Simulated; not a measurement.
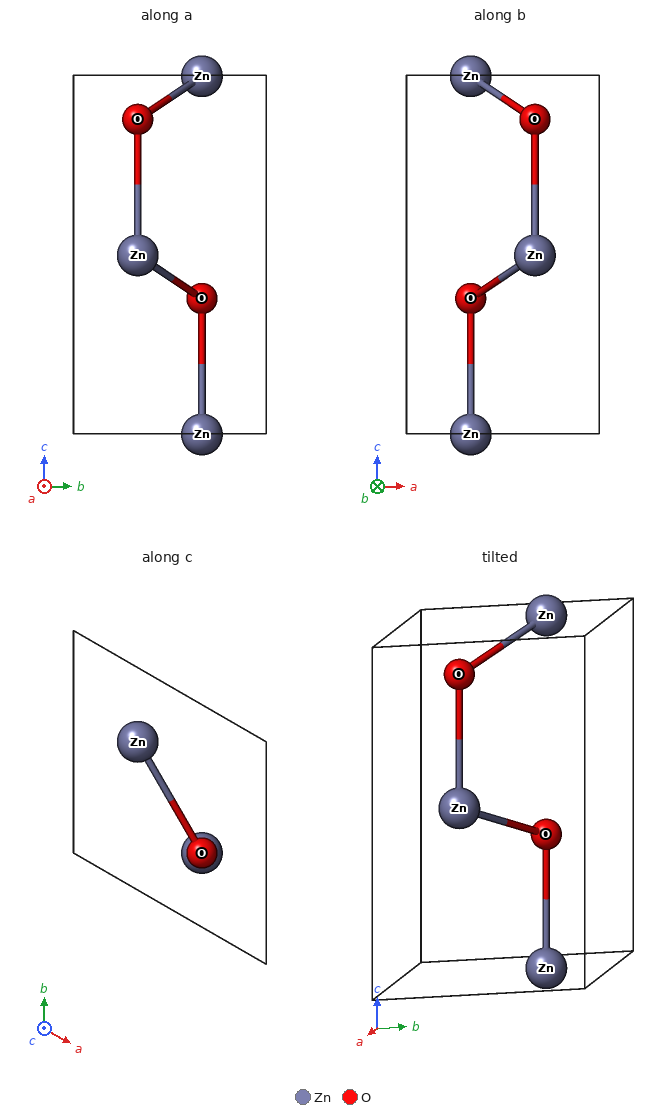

An orthographic ball-and-stick view of the structure, along the a axis, along the b axis, along the c axis and slightly off an axis. Thin lines show the conventional unit cell, with boundary atoms drawn in all their periodic places.

Lattice parameters: a = 3.203 Å, b = 3.203 Å, c = 5.159 Å, α = 90.00°, β = 90.00°, γ = 120.00°.

Q: Convert the drawing into a table of Wyckoff sites, with free fractional coordinates to two decimals.

A: Space group P6_3mc (No. 186).
```json
{"atom": "Zn", "site": "2b", "x": "0.3333", "y": "0.6667", "z": "0.00"}
{"atom": "O", "site": "2b", "x": "0.3333", "y": "0.6667", "z": "0.38"}
```

The structure was taken from a structure type filled with these elements by a generator (whether the compound takes this form wasn't checked). The cell was then strained or its atoms displaced on purpose. A calculation with the program used it as input.

At this level of theory the cell isn't at rest (compressed, at 11 GPa), so its distances can differ from those at equilibrium, the more so the softer the solid.

Cost: the PBE single point behind this (4 atoms in its input) took 4.1 s (wall time) on 2 threads (processor not recorded). The program was a development build.
